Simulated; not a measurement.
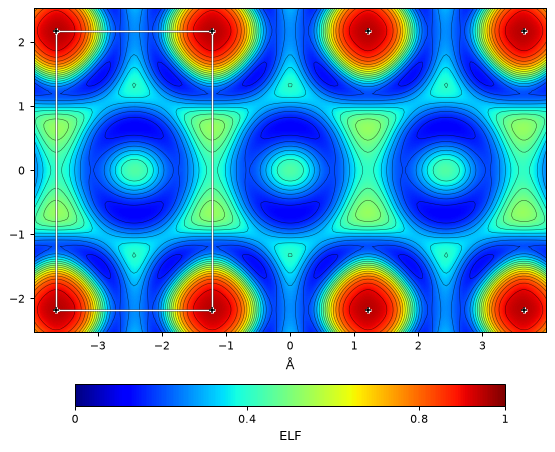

The electron localisation function on a plane through atoms (crosses mark nuclei in the plane).

Computed with an electronic-structure code, DFT, LDA (PW92), plane waves (420 eV) with PAW, scalar-relativistic.

Candidates:
A. Cr, a = 2.43 Å, b = 2.43 Å, c = 4.35 Å, α = 90.00°, β = 90.00°, γ = 120.00°. Space group P6₃/mmc; set up as Cr, hcp; a generated structure, not necessarily the stable one; a base cell at its own volume; the program warned that a starting moment wasn't kept; spin-polarised, but the moments vanished.
B. Fe, a = 2.36 Å, b = 2.36 Å, c = 7.61 Å, α = 90.00°, β = 90.00°, γ = 120.00°. Space group P6₃/mmc; set up as Fe, dhcp; a generated structure, not necessarily the stable one; changed on purpose from its base cell (volume × 0.96); computed pressure about 15 GPa in this cell; the program warned that a starting moment wasn't kept; spin-polarised, but the moments vanished.

### Which candidate gave the map?

Candidate A: Cr on the (100) plane of the conventional cell, which holds Cr. Cr–Cr (2.43 Å): the ELF is about 0.25 at the midpoint (no localised pair shows between them).

Of two timed runs behind this (inputs of 2 to 4 atoms), the shorter took 12 s of wall time and the longer 58 s, on 2 threads (processor not recorded). The program was a development build.
